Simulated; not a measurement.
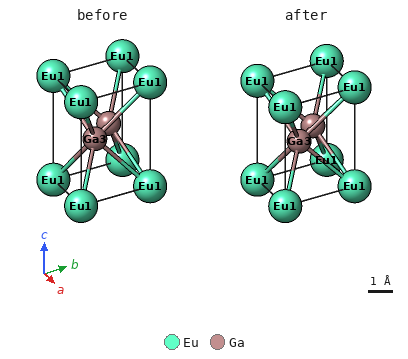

The structure of a crystal of EuGa₂ (a generated structure, set up in P6/mmm) before (left) and after (right) a relaxation, at one scale.

The picture is a ball-and-stick view of the cell of the calculation, seen slightly off an axis.

Method: DFT PBE, scalar-relativistic, plane waves, PAW. Settings: plane-wave cutoff 420 eV; k-point mesh 9 × 9 × 8; occupations gaussian; smearing width 0.05 eV; collinear spin; cell and atoms relaxed; force threshold 0.005 eV/Å; at most 80 steps.

### Describe what moved and what it gained.

Over 4 accepted moves (5 points after the start) the energy falls by 7.4 meV per atom. All forces vanish by symmetry, so only the cell relaxes. Pressure: −1.06 GPa at the start and −0.01 GPa at the end. At 1 point the geometry stayed and the basis and grid were re-selected for the new cell (energy shift of 0.4 meV per atom at most each time). The atoms keep their places relative to the cell (all moves are under 0.005 Å). Cell: a = b 4.302 → 4.322 Å (+0.5 %), c 4.658 → 4.439 Å (−4.7 %). Volume −3.8 %. Among the contacts that change: Eu–Ga 3.405 → 3.340 Å, Ga–Ga 2.484 → 2.496 Å. The space group stays P6/mmm (No. 191).

Limits of the set-up: 4f states are treated without a Hubbard U.

Time and hardware: the PBE cell relaxation behind this (3 atoms in its input) took 20 s (wall time) on 8 threads of Arm Neoverse V1, with a peak memory of 0.62 GiB. The command was `dft run input.yaml --threads 8 --pin off --max-ram 14336MiB --backend cpu --events-out ev --progress --plain --runs-dir out`. The host was shared with other jobs. The program was a development build.
